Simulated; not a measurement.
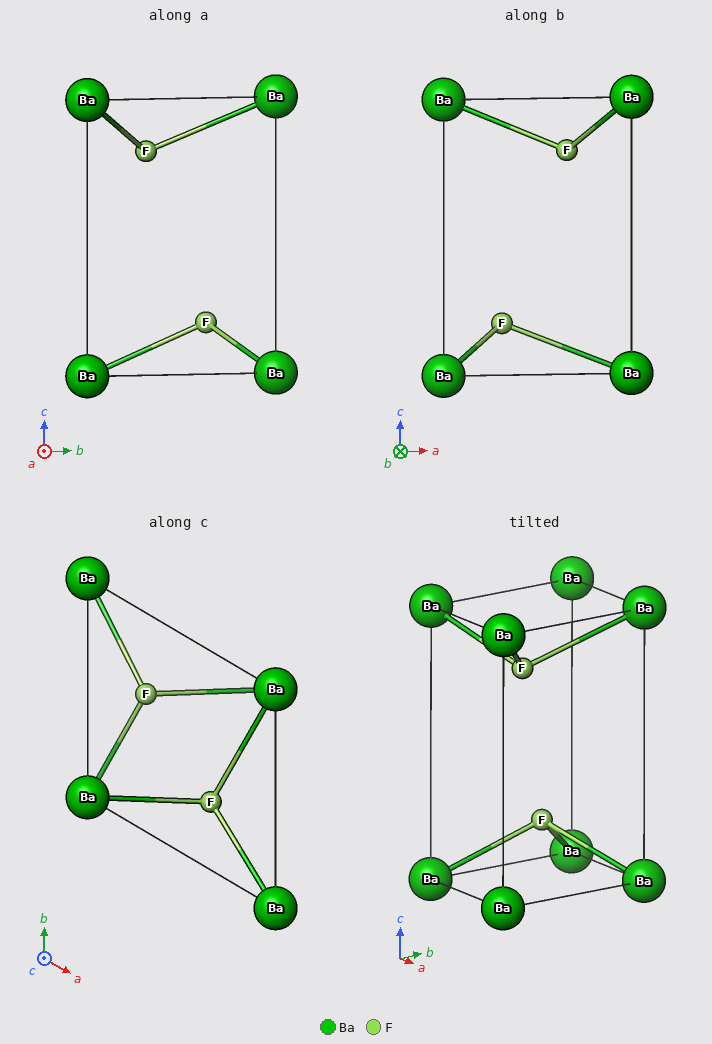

View along the a axis, along the b axis, along the c axis and slightly off an axis, drawn as a ball-and-stick model. The edges of the unit cell are marked.

Lattice parameters: a = 4.232 Å, b = 4.245 Å, c = 5.357 Å, α = 89.23°, β = 89.64°, γ = 120.53°. Put a along x and b in the xy plane.

> Give the structure in the form of a POSCAR file, with free fractional coordinates to two decimals.

```
Ba F
1.0
     4.232    0.000    0.000
    -2.156    3.657    0.000
     0.034    0.104    5.356
Ba F
1 2
Direct
  0.00 0.00 0.00
  0.31 0.63 0.19
  0.66 0.31 0.81
```

The structure comes from a structure type filled with these elements by a generator (whether the compound takes this form wasn't checked). The cell was then strained or its atoms displaced on purpose. An electronic-structure calculation with the program was run on it.

Timing: the PBE single point behind this (3 atoms in its input) took 6.7 s on 2 threads of AMD EPYC 9R45 (Zen 5), with a peak memory of 0.75 GiB. The host was shared, so the time is rough. The program was a development build.
